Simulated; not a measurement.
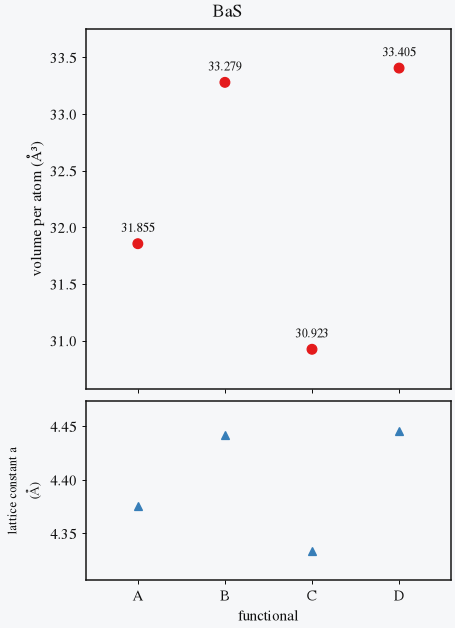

The plot gives the computed volume per atom by functional, with the lattice constant a below, for BaS. The labels are replaced by letters. In alphabetical order the cases are: LDA; PBE; PBEsol; r2SCAN.

Method: relaxed lattice of one prototype by several density functionals, zero stress, symmetry kept, spin-unpolarised plane waves.

```csv
setting,value
prototype,NiAs
atoms in cell,4
periodic directions,3
```

### Which letter stands for which functional?

A: PBEsol (31.9 Å³); B: r2SCAN (33.3 Å³); C: LDA (30.9 Å³); D: PBE (33.4 Å³).

Cost: 4 timed runs behind this (inputs of 4 atoms) took 16 to 41 s of wall time each, on 2 threads of Intel Xeon at 2.5 GHz (Skylake/Cascade Lake). The hosts were shared, and the program was a development build.
